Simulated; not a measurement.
```cif
data_structure
_symmetry_space_group_name_H-M 'P 1'
_symmetry_Int_Tables_number 1
_cell_length_a 2.6043
_cell_length_b 2.6043
_cell_length_c 2.6043
_cell_angle_alpha 90.000
_cell_angle_beta 90.000
_cell_angle_gamma 90.000
_cell_volume 17.66
loop_
_atom_site_label
_atom_site_type_symbol
_atom_site_fract_x
_atom_site_fract_y
_atom_site_fract_z
_atom_site_occupancy
Ti1 Ti 0.00000 0.00000 0.00000 1
```

Space group Pm-3m; set up as Ti, simple cubic; a generated structure, not necessarily the stable one; changed on purpose from its base cell (volume × 0.92); computed pressure about 7 GPa in this cell; computed without spin polarisation.

Theory: DFT, RPBE, plane waves (420 eV) with PAW, scalar-relativistic.

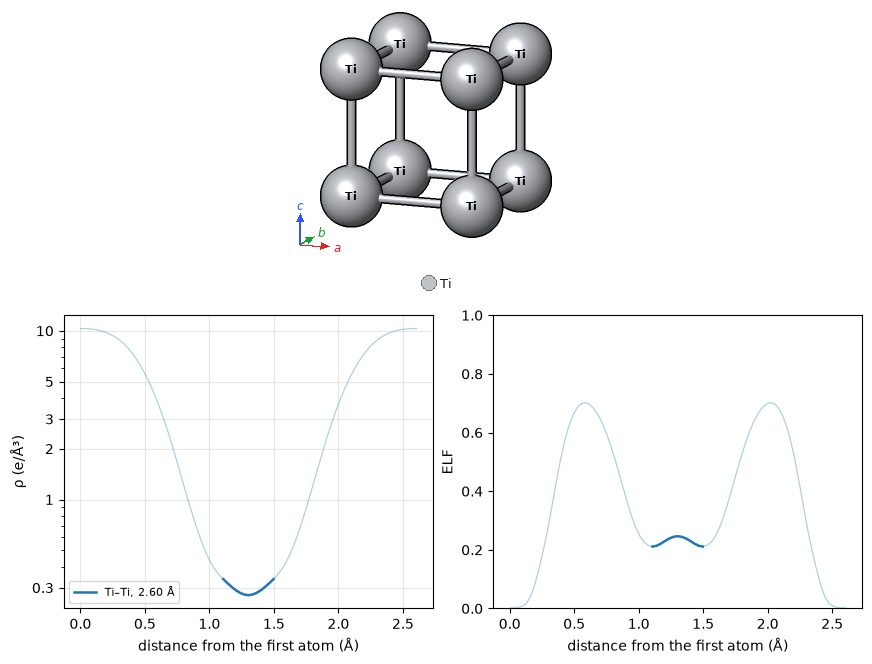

Ti. Valence charge density (pseudo) and electron localisation function along straight lines between neighbouring atoms. Thin, pale parts lie inside the atomic spheres. The structure is drawn too.

Core electrons are frozen (PAW), and the valence fields are smoothed inside the atomic spheres.

**What can be read from the curves?**

Ti–Ti (2.60 Å): ρ at the midpoint is about 0.27 e/Å³; the ELF is about 0.25 at the midpoint (no localised pair shows between them).

Time and hardware: the RPBE equation of state behind this took 0.82 s of wall time on 2 threads (processor not recorded). The program was a development build.
